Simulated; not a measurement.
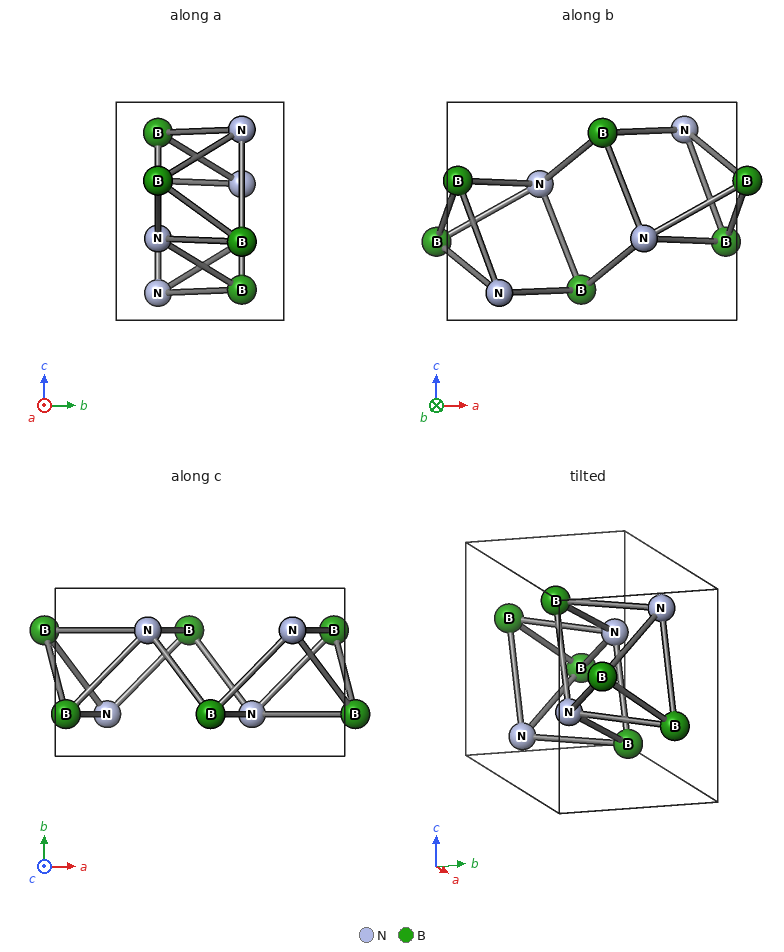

Drawn in the ball-and-stick manner and seen along the a axis, along the b axis, along the c axis and slightly off an axis. One conventional unit cell is framed, with atoms on its boundary repeated.

Lattice parameters: a = 4.7958 Å, b = 2.7780 Å, c = 3.6113 Å, α = 90.000°, β = 90.000°, γ = 90.000°.

Put the structure into a CIF with its space group and independent sites, with free fractional coordinates to two decimals.

```cif
data_structure
_symmetry_space_group_name_H-M 'P n m a'
_symmetry_Int_Tables_number 62
_cell_length_a 4.7958
_cell_length_b 2.7780
_cell_length_c 3.6113
_cell_angle_alpha 90.000
_cell_angle_beta 90.000
_cell_angle_gamma 90.000
_cell_volume 48.11
loop_
_atom_site_label
_atom_site_type_symbol
_atom_site_symmetry_multiplicity
_atom_site_Wyckoff_symbol
_atom_site_fract_x
_atom_site_fract_y
_atom_site_fract_z
_atom_site_occupancy
N1 N 4 c 0.18 0.25 0.1250 1
B1 B 4 c 0.04 0.25 0.64 1
```

Provenance: a generated cell, made by putting these elements into a known structure type (the compound may or may not exist in this form); not relaxed. A calculation with the program used it as input.

At this level of theory the cell isn't at rest (compressed, at 6 GPa and force components up to 3.5 eV/Å), so its distances can differ from those at equilibrium, the more so the softer the solid.

Timing: the run behind this (8 atoms in its input) took 81 s of wall time on one thread (processor not recorded). The program was a development build.
